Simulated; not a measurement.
# Band-structure calculation, with input and output: ZnO

System: ZnO (Fm-3m, 2 atoms in the cell).
Method: DFT PBE, scalar-relativistic, plane waves, PAW, no spin polarisation.

The structure was made by a generator, so it may or may not be a known phase. Figures and captions count atoms from 1; the log counts them from 0 in places.

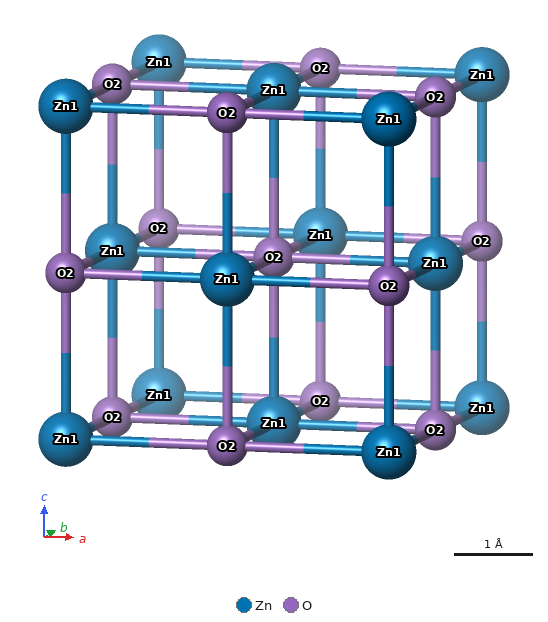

**Figure 1.** The structure as given in the input (ball-and-stick view of the cell 4 times as large as that of the calculation, set on its symmetry axes, seen slightly off an axis; atoms are numbered from 1 in the order of the input).

**Input**
```yaml
crystal:
  lattice:
    - [0.0, 2.1648613428, 2.1648613428]
    - [2.1648613428, 0.0, 2.1648613428]
    - [2.1648613428, 2.1648613428, 0.0]
  atoms:
    - { symbol: Zn, position: [0.0, 0.0, 0.0] }
    - { symbol: O, position: [0.5, 0.5, 0.5] }
basis:
  ecutwfc: 420
kpoints:
  mp_grid: { grid: [12, 12, 12] }
  band_path:
    path:
      - [[0.0, 0.0, 0.0], [0.5, 0.0, 0.5], [0.625, 0.25, 0.625]]
      - [[0.375, 0.375, 0.75], [0.0, 0.0, 0.0], [0.5, 0.5, 0.5], [0.5, 0.25, 0.75], [0.5, 0.0, 0.5]]
    npoints: 14
hamiltonian:
  xc: pbe
scf:
  occupations: { method: gaussian, width: 0.02 }
  n_extra_bands: 6
output:
  forces: true
  stress: true
  eigenvalues: true
  populations: true
  dos: { projected: true, de: 0.02, nscf_kmesh: { grid: [18, 18, 18] } }
  bader: true
  write_density: true
  write_potential: true
  elf: true
  volumetric_format: npy
```

Launch command:
```bash
dft run input.yaml --threads 1 --pin off --max-ram 2560MiB --backend cpu --events-out ev --progress --plain --runs-dir out
```

**Output**
```
scf.n_extra_bands = 6 over 9 filled bands (N_el = 18.0): the run solves 15 bands
Engine: dft, aarch64-unknown-linux-gnu
Pseudopotentials: kind: paw
Pseudopotential: Zn, paw, valence charge 12, recommended cutoff 420 eV (normal), Zn.paw
Pseudopotential: O, paw, valence charge 6, recommended cutoff 420 eV (normal), O.paw
Functional definition: PBE
  parameter kappa = 0.804
  parameter beta = 0.06672455060314922
  exchange = pbe_x(kappa = kappa, mu = beta*pi^2/3)
  correlation = pbe_c(beta = beta)
Crystal: 2 atoms, lattice volume = 20.292 Å³
Basis set: ecut = 420 eV, 411 PW (Γ), exchange–correlation on 48×48×48 points (8 copies of the dense FFT grid, shifted against one another)
Bands: 15, of which v1, the nominal top of the filled ones, is band 9 counted from 1 (8 counted from 0)
Symmetry: 48 space group operations
Space group: Fm-3m (ITA 225), of the structure as read, at distance tolerance 2.7e-5 Å
k-points: 72 of 1728
Non-local potential: Zn, projectors of the file, l = 0: 2, l = 1: 2, l = 2: 3, l = 3: 1
Non-local potential: O, projectors of the file, l = 0: 2, l = 1: 2, l = 2: 1
PAW form: soft (Blöchl's): semilocal exchange-correlation on the pseudo side does not see the compensation charge
PAW one-centre angular grid: Zn, 590 points (default); XC on 64 Gauss nodes
PAW one-centre angular grid: O, 110 points (default); XC on 64 Gauss nodes
Initial density: superposition of atomic densities (neutral atoms: chi_scale 0, normalization atom), corrected by the library's trained network
Initial wavefunctions: pseudopotential atomic-orbital guess
Functional: x = pbe(κ = 0.804, μ = 0.2195149727645171), c = pbe(β = 0.06672455060314922)
SCF iter   1: F=—  HF=-3886.540728 eV  |F-HF|=—  |Δ(HF+E_count)|=         —  Δρ=1.73e-3  dr2=2.73e-4  ethr=1.77e-3  ⟨swp⟩=5.1  Hψ=5475  notcnv=0
preconditioner: auto → none  [insulator: Δε(μ)=0.759 eV  Ē_g=19.164 eV  σ=0.020 eV  W_gap=1.00  n_scr=8 (ndim 8)  ℏωp=35.0 eV  f_vac=0.000  D(μ)=0.00/eV (n_scr^D=0)  ε∞_Penn≈4.3]
SCF iter   2: F=—  HF=-3886.541221 eV  |F-HF|=—  |Δ(HF+E_count)|=   4.93e-4  Δρ=4.73e-4  dr2=1.36e-5  ethr=1.51e-6  ⟨swp⟩=2.0  Hψ=2507  notcnv=0  defer=102
SCF iter   3: F=—  HF=-3886.541223 eV  |F-HF|=—  |Δ(HF+E_count)|=   2.71e-6  Δρ=3.12e-4  dr2=6.60e-6  ethr=7.55e-8  ⟨swp⟩=2.0  Hψ=1565  notcnv=0  defer=102
SCF iter   4: F=—  HF=-3886.541244 eV  |F-HF|=—  |Δ(HF+E_count)|=   2.05e-5  Δρ=5.85e-5  dr2=3.68e-7  ethr=3.66e-8  ⟨swp⟩=2.6  Hψ=1641  notcnv=0  defer=102
iter 5 did not close the SCF: its close was put off for the readings that it lacked (scf_convergence_deferred on its scf_iter line)
SCF iter   5: F=-3886.541244 eV  HF=-3886.541244 eV  |F-HF|=3.40e-8  |Δ(HF+E_count)|=   3.01e-7  Δρ=1.88e-5  dr2=6.12e-8  ethr=2.04e-9  ⟨swp⟩=2.0  Hψ=1615  notcnv=0  defer=102
SCF iter   6: F=-3886.541244 eV  HF=-3886.541244 eV  |F-HF|=7.57e-9  |Δ(HF+E_count)|=  7.74e-10  Δρ=6.49e-6  dr2=8.97e-9  ethr=3.40e-10  ⟨swp⟩=7.7  Hψ=6265  notcnv=0
SCF 1 converged in 6 iterations: F = -3886.541244 eV  dr2 = 8.97e-9
  greatest PAW one-centre occupation: 0.992 electrons in one spin orbital (limit 2), on the Zn atom at site 0 (counted from 0), in its partial waves of l = 2
NSCF: frozen V_eff on 86 k-points
NSCF: frozen V_eff on 195 k-points
SCF converged after 6 iterations
Free energy (F): -3886.541244 eV
Harris-Foulkes:  -3886.541244 eV  (|F-HF|=7.57e-9)
Internal energy: -3886.541244 eV  (E = F + TS)
E sigma→0 (E₀):  -3886.541244 eV
Fermi energy:    9.817711 eV
--- Per-component energies (eV) ---
  E_band       = 71.973432
  E_kinetic    = 305.613844
  E_local      = -1737.783516  (includes V_loc(G=0)·N_el)
  E_nonlocal   = 669.548193
  E_hartree    = 711.497866
  E_xc         = -209.702197
  E_vxc        = -144.665101  (∫ρ·V_xc dr)
  E_paw        = -1992.439167  (= ΣΔE_a)
  E_vpaw       = -443.736919  (= ΣTr[D̂ρ^β])
  E_aug_tail   = 0.002054  (compensation charges beyond the density's cutoff)
  E_ewald      = -1633.278321
  E_smearing   = -0.000000  (= −TS)
  E_closure    = -0.000000  (closes the sum)
  Σ components = -3886.541244   (vs F -3886.541244, Δ=0.00e0)
--- Forces (eV/Å), atoms counted from 1 ---
  atom   1  Zn    -0.00000000     0.00000000     0.00000000
  atom   2  O      0.00000000    -0.00000000     0.00000000
  max |Σ_I F_I| component: 2.04e-29 eV/Å
--- Stress (GPa, compression-positive) ---
        0.032150       0.000000       0.000000
        0.000000       0.032150       0.000000
        0.000000      -0.000000       0.032150
  P = ⅓ Tr σ = 0.0321 GPa (0.321 kbar)
--- Band table (eV; the first three rows and the last of 72) ---
  k-point 0: bands = ["-8.8182", "4.6081", "4.6081", "4.6081", "4.8054", "4.8054", "8.1988", "8.1988", "8.1988", "10.1930", "27.1584", "27.1584", "27.1584", "27.4698", "28.3781"]
  k-point 1: bands = ["-8.7462", "4.5631", "4.6074", "4.6074", "4.7416", "4.7416", "7.5414", "8.2996", "8.2996", "10.9171", "24.8411", "26.5949", "26.5949", "27.9011", "28.5189"]
  k-point 2: bands = ["-8.5423", "4.3601", "4.4584", "4.4584", "4.7359", "4.7359", "6.5876", "8.5539", "8.5539", "12.1273", "22.5551", "25.3496", "25.3496", "27.8021", "29.0826"]
  k-point 71: bands = ["-7.3543", "3.9440", "4.0335", "4.0335", "5.1006", "5.2793", "6.1304", "6.1304", "7.3724", "16.0839", "19.7780", "19.7780", "21.2755", "30.0915", "30.0915"]
--- Löwdin populations: 2 sites ---
  site symbol       q [e]
     0     Zn     10.6093
     1      O      7.2275
  spilling = 0.009070 (of n_electrons = 18.000000)
--- Bader charges: 2 sites ---
  site symbol  charge [e]  shift [e]
     0     Zn      1.2623     0.0043
     1      O     -1.2623     0.0043
  estimated error of the sums over rays = 3.8e-4 e
```

**File bader_charges.tsv**
```
# site	symbol	x_ang	y_ang	z_ang	partial_charge_e	electrons	volume_ang3	relative_density_drop	shared_charge_e	partial_wave_shift_e
# quadrature_error_electrons = 3.8e-4
0	Zn	0.0000	0.0000	0.0000	1.26231	28.73769	9.07	-	1.26231	0.00429
1	O	2.1649	2.1649	2.1649	-1.26231	9.26231	11.23	-	-1.26231	0.00429
```

**File populations.tsv**
```
# site	symbol	l	j	q
# orbitals = lowdin
# n_electrons = 18.000000
# spilling = 0.009070
0	Zn	0_4S	-	0.622197
0	Zn	2_3D	-	9.987101
1	O	0_2S	-	1.898460
1	O	1_2P	-	5.328990
```

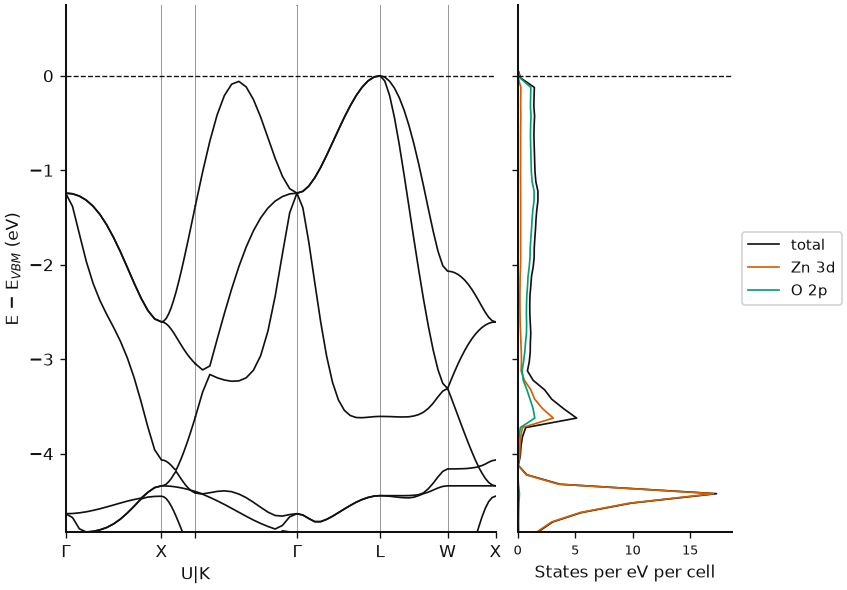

**Figure 2.** Band structure along Γ–X–U|K–Γ–L–W–X and density of states (projected on Löwdin-orthogonalised atomic shells), with energies from the valence-band top. There is a gap of 0.75 eV on this path, indirect, from L to Γ.

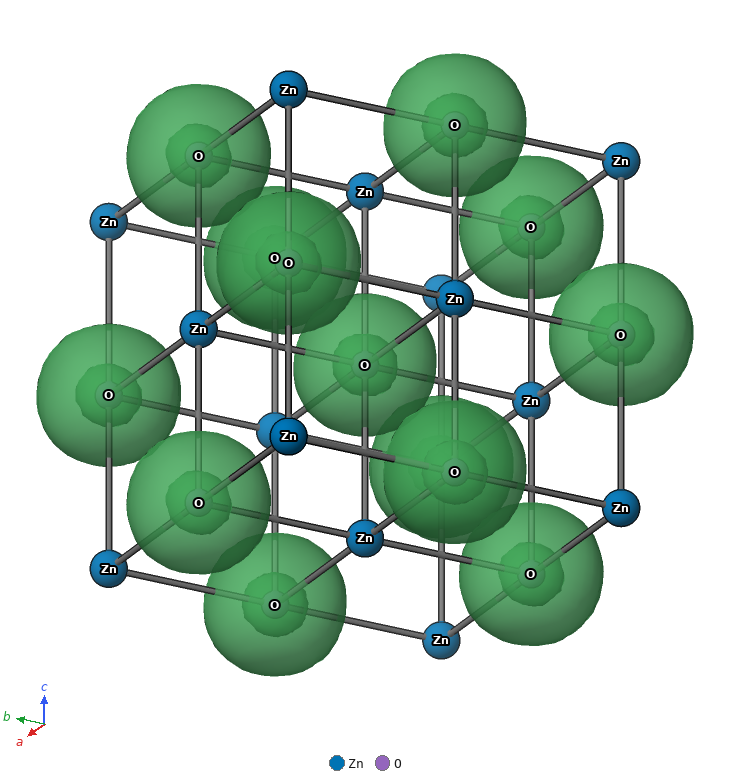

**Figure 3.** Isosurface of the electron localisation function at 0.7 (green), seen at an oblique angle. Core shells and regions of very low density are left out. Sticks mark near contacts. The outline is the cell set on symmetry axes. Values along some short contacts: Zn–O (2.16 Å): the ELF is about 0.15 at the midpoint. In a PAW calculation such maps are meaningful between the atoms, not at the nuclei.

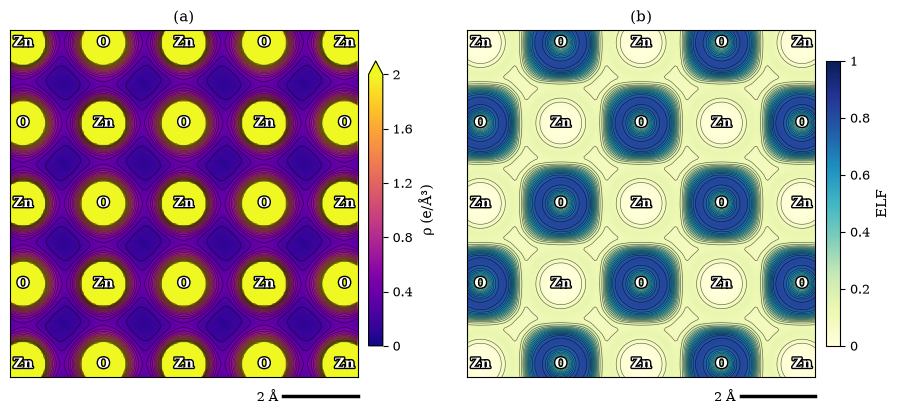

**Figure 4.** (a) valence charge density (pseudo); (b) electron localisation function on the (001) plane of the conventional cell. The section cuts through Zn and O sites. Zn–O (2.16 Å): ρ at the midpoint is about 0.39 e/Å³; the ELF is about 0.15 at the midpoint. Away from the nuclei the density in this plane falls to 0.11 e/Å³ at its lowest.

**Key numbers**

```csv
quantity,value
outcome,converged
space group (tolerance 0.01 Å),Fm-3m (225)
electrons treated,18
free energy,−3886.5412 eV
Fermi energy,9.818 eV
gap on the k-point mesh,0.75 eV
gap on the band path,0.75 eV
pressure,0.03 GPa
largest force (length of the vector),under 0.001 eV/Å
hardware,"1 thread of Arm Neoverse V2, 24 GiB of memory available, shared host"
wall time,13 s
peak memory,0.29 GiB
```
